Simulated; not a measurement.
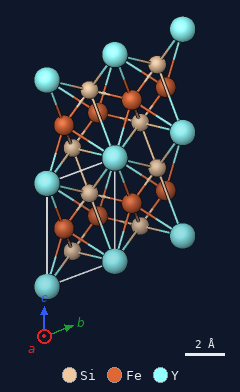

This is the input geometry for a relaxation of a crystal of YFe$_{2}$Si$_{2}$ (a generated structure, set up in I4/mmm). A ball-and-stick model of the cell of the calculation, repeated 1 × 2 × 2 with one cell outlined, seen along the a axis.

Computed with DFT, PAW plane waves, PBEsol.

The input:
```yaml
crystal:
  lattice:
    - [0.0, 3.808819, 0.0]
    - [3.808819, 0.0, 0.0]
    - [1.90441, 1.90441, -5.089045]
  atoms:
    - { symbol: Si, position: [0.375, 0.375, 0.25] }
    - { symbol: Si, position: [0.625, 0.625, 0.75] }
    - { symbol: Fe, position: [0.75, 0.25, 0.5] }
    - { symbol: Fe, position: [0.25, 0.75, 0.5] }
    - { symbol: "Y", position: [0.0, 0.0, 0.0] }
  symmetry: { tolerance: 0.0003 }
kpoints:
  mp_grid: { grid: [5, 5, 5], shift: [0, 0, 0] }
magnetization:
  spin_polarized: false
scf:
  occupations: { method: gaussian, width: 0.016 }
  algorithm: density_mixing
hamiltonian:
  pseudopotentials: { kind: paw }
  xc: pbesol
basis:
  ecutwfc: "600 eV"
output:
  forces: true
  stress: true
  eigenvalues: true
  write_density: true
  write_potential: true
  elf: true
  volumetric_format: npy
relax:
  max_steps: 40
  cell: {}
```

Command:
```bash
dft run input.yaml --threads 1 --pin off --max-ram 2560MiB --backend cpu --events-out ev --progress --plain --runs-dir out
```

What does the optimiser find from here?

After 4 accepted moves (5 points after the start) the energy has fallen by 0.259 eV per cell of the calculation. Largest force component: 0.83 eV/Å at the start, 0.00083 eV/Å at the end. Pressure: −4.15 GPa at the start and −0.02 GPa at the end. At 1 point the geometry stayed and the basis and grid were re-selected for the new cell (energy shift of less than 0.05 meV per cell of the calculation at most each time). The largest moves relative to the cell, 0.086 Å, are those of Si1 and Si2. Si1 goes along [−1 −1 2]. Fe and Y stay in place. The volume changes by −2.0 %, with a = b 3.809 → 3.911 Å (+2.7 %), c 5.758 → 5.477 Å (−4.9 %), α 70.7° → 69.1°, β 70.7° → 69.1°. Near-neighbour distances that change, for instance: Si1–Y5 3.817 → 3.459 Å, Fe3–Y5 3.178 → 3.068 Å, Si1–Y5 (another image) 2.979 → 3.043 Å, Si1–Fe3 2.290 → 2.242 Å. The space group stays I4/mmm (No. 139).

The structure at the end:

```xyz
5
Lattice="0.0000 3.9115 0.0000 3.9115 0.0000 0.0000 1.9557 1.9557 -4.7269" Properties=species:S:1:pos:R:3 pbc="T T T"
Si    1.9557    1.9557   -1.2681
Si    3.9115    3.9115   -3.4588
Fe    1.9557    3.9115   -2.3635
Fe    3.9115    1.9557   -2.3635
Y     5.8672    5.8672   -4.7269
```

The end point in the same view:

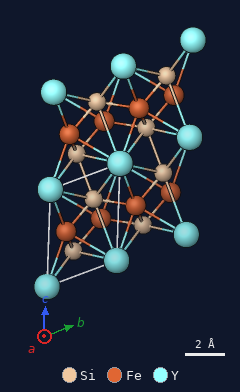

Cost: the run behind this (5 atoms in its input) took 11 s (wall time) on one thread of AMD EPYC 9R45 (Zen 5), with a peak memory of 0.5 GiB. The host was shared with other jobs. The program was a development build.
